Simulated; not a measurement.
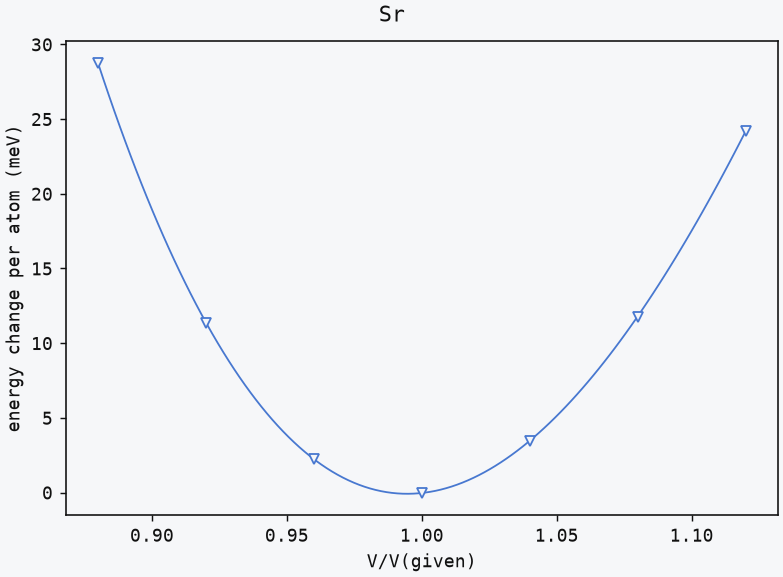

Plotted: energy change per atom against V/V(given) for Sr, space group P6/mmm (No. 191).

Starting cell:
```
CELL_PARAMETERS angstrom
6.72887 0.00000 0.00000
-3.36444 5.82737 0.00000
0.00000 0.00000 4.01389
ATOMIC_POSITIONS crystal
Sr 0.00000 0.00000 0.00000
Sr 0.33333 0.66667 0.50000
Sr 0.66667 0.33333 0.50000
```

How it was computed, with an electronic-structure code: plane-wave DFT, scalar-relativistic PAW made under PBE with cores redone for the functional, no dispersion; the given relaxed cell is scaled uniformly, energy at zero smearing counts from the unscaled cell, pressure at the given Fermi-Dirac smearing is positive in compression. Level: PBEsol, no spin polarisation.

```json
{"setting": "wave cutoff", "value": "420 eV"}
{"setting": "smearing width", "value": "0.1 eV"}
{"setting": "k mesh", "value": "6×6×9"}
```

V(given) is 52.46 Å³/atom.

This calculation gives: equilibrium volume 52.18 Å³/atom and bulk modulus 11.2 GPa.

Now the level changes from PBEsol to RPBE, each curve being scaled from that level's own relaxed cell. The second calculation uses k mesh 7×7×10. How do these quantities change?

The equilibrium volume rises from 52.18 to 59.19 Å³/atom (+13 %) and the bulk modulus falls from 11.2 to 10.1 GPa (−10 %).

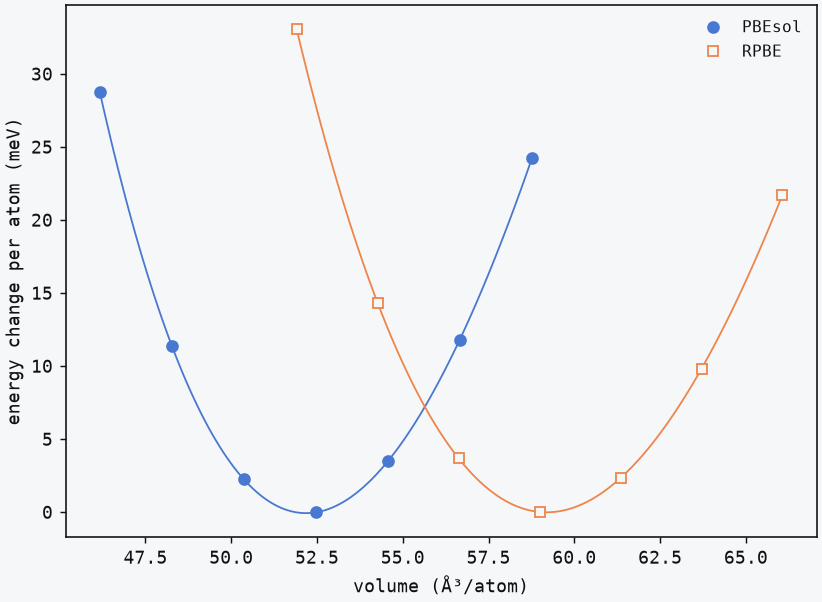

The two results together.

V0 and the bulk modulus come from third-order Birch–Murnaghan fits.

Wall-clock times with 3 atoms in the input: PBEsol equation of state (7 runs), 2.9 to 5.6 s each; RPBE equation of state (7 runs), 7.2 to 11 s each. They ran on 2 threads (processor not recorded). The times give a sense of scale, and aren't a controlled comparison. The program was a development build.
